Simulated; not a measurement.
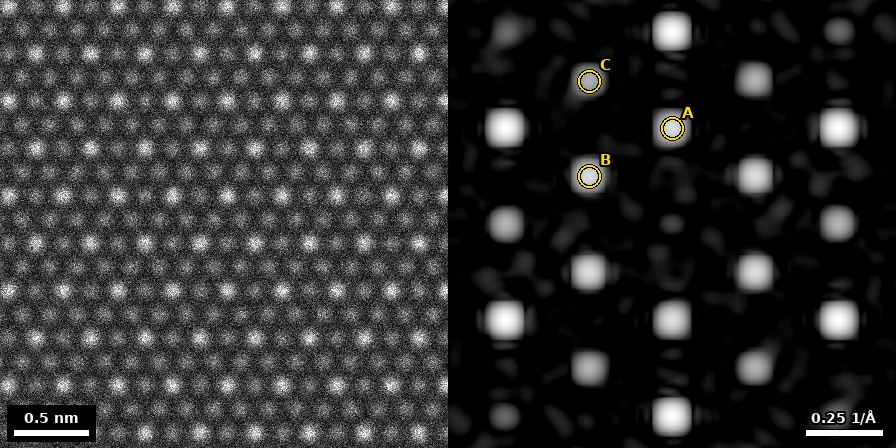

iDPC-like image of a crystal. Simulated as the projected potential of neutral atoms (B = 0.5 Å²) blurred by a 0.76 Å probe, the thin-sample limit of integrated differential phase contrast. Shot noise was added.

The right panel is the modulus of the image's Fourier transform on a logarithmic scale.

> Which lattice spacings do the marked spots stand for, and what angle do A and B enclose?

A: 3.2 Å, B: 3.2 Å, C: 1.8 Å; A and B enclose about 60°.

The crystal is Ti2O (Pn-3m, No. 224) along [111]; the spots are (0 1 -1), (-1 1 0) and (-1 2 -1). Structure used: the geometry relaxed with the program, DFT PBE, scalar-relativistic, plane waves, PAW; the starting structure was generated, so it need not be a known form of this composition.

Time and hardware: the PBE cell relaxation behind this (6 atoms in its input) took 22 s of wall time on one thread (processor not recorded). The program was a development build.
